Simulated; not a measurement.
SiGe

Input

```
crystal:
  lattice:
    - [1.9627184939, 1.1331760508, 6.410597609]
    - [-1.9627184939, 1.1331760508, 6.410597609]
    - [0.0, -2.2663521016, 6.410597609]
  atoms:
    - { symbol: Si, position: [0.1861189419, 0.1861189419, 0.1861189419] }
    - { symbol: Ge, position: [0.6889769732, 0.6889769732, 0.6889769732] }
    - { symbol: Si, position: [0.8138810581, 0.8138810581, 0.8138810581] }
    - { symbol: Ge, position: [0.3110230268, 0.3110230268, 0.3110230268] }
kpoints:
  mp_grid: { grid: [8, 8, 8] }
  band_path:
    path:
      - [0.0, 0.0, 0.0]
      - [0.5, 0.5, 0.5]
      - [0.8125025078, 0.1874974922, 0.5]
      - [0.5, -0.1874974922, 0.1874974922]
      - [0.5, 0.0, 0.0]
      - [0.3437487461, -0.3437487461, 0.0]
      - [0.6562512539, 0.0, 0.3437487461]
      - [0.5, 0.0, 0.5]
      - [0.408854, 0.408854, -0.179688]
    npoints: 1
hamiltonian:
  xc: pbe
scf:
  occupations: { method: fermi_dirac, width: 0.02 }
  n_extra_bands: 10
magnetization:
  noncollinear: true
  spin_orbit: true
output:
  forces: true
  stress: true
  eigenvalues: true
  write_density: true
  write_potential: true
  elf: true
  volumetric_format: npy
```

Launched as:

```sh
dft run input.yaml --threads 2 --pin off --max-ram 2211MiB --backend cpu --events-out ev --progress --plain --runs-dir out
```

Below, planes, directions and counts refer to the conventional cell (a = 3.93 Å, b = 3.93 Å, c = 19.23 Å, α = 90.00°, β = 90.00°, γ = 120.00°).

Space group R-3m; started from the ordered alloy on diamond lattice prototype, which need not be the ambient phase; computed pressure about 2 GPa in this cell.

Computed with DFT, PBE with spin-orbit coupling, plane waves, PAW.

What will maps of the valence pseudo-density and electron localisation function show?

Si–Ge (2.40 Å): ρ is about 0.54 e/Å³ halfway; the ELF peaks at about 0.90 between the atoms; a covalent bond.

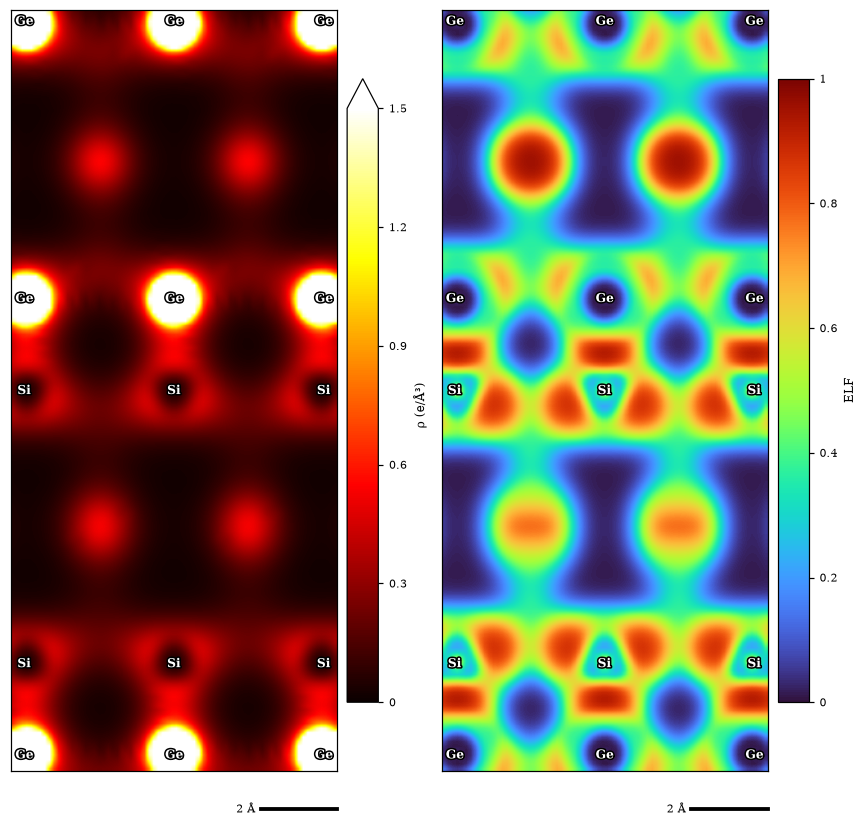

Computed valence pseudo-density and electron localisation function on the (010) plane of the conventional cell, in this order. 

Time and hardware: the run behind this (4 atoms in its input) needed 63 s (wall time) on 2 threads of AMD EPYC (Zen 3), with a peak memory of 0.76 GiB. The host was shared, so the time is rough. The program was a development build.
